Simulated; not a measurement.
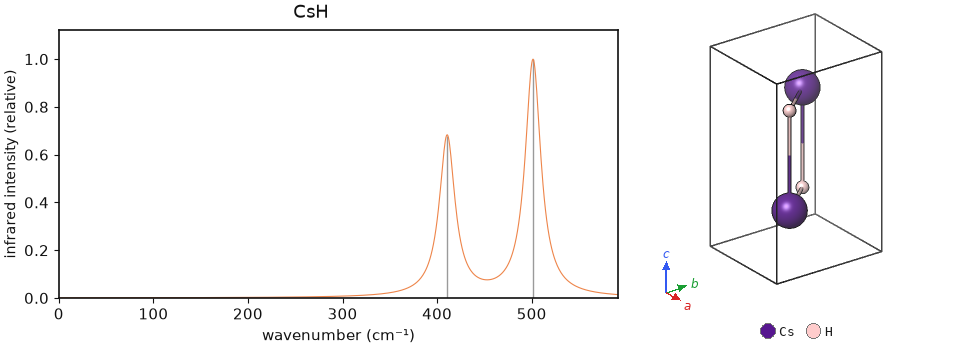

How it was computed, with an electronic-structure code: perturbation theory at the zone centre of a relaxed insulator, optical modes (intensities summed over a level), dielectric tensors and Born charges, a negative frequency is imaginary, spin-unpolarised plane waves. Level: PBEsol.

- periodic directions: 3
- potentials: PAW
- wave cutoff: 420 eV
- k mesh: 6×6×4

Structure:
```
Cs H
1.0
     5.22528    0.00000    0.00000
    -2.61264    4.52522    0.00000
     0.00000    0.00000    6.23082
Cs H
2 2
Direct
  0.33333 0.66667 0.93751
  0.66667 0.33333 0.43751
  0.33333 0.66667 0.43749
  0.66667 0.33333 0.93749
```

**Figure.** Infrared spectrum of the zone-centre phonons for CsH, space group P6_3/mmc (No. 194) (cell built by us, not taken from a database). Lines are broadened by Lorentzians of 20 cm⁻¹ full width; the spectrum is scaled to its strongest line. These are zero-field (TO) frequencies; inactive modes don't show. The conventional cell is drawn beside the plot.

The strongest infrared line is at 501.4 cm⁻¹, followed by 410.6 (68 % of it).

Keep in mind: structure snapped to symmetry.

The PBEsol phonon run behind this took 50 s of wall time on 2 threads (processor not recorded). The program was a development build.
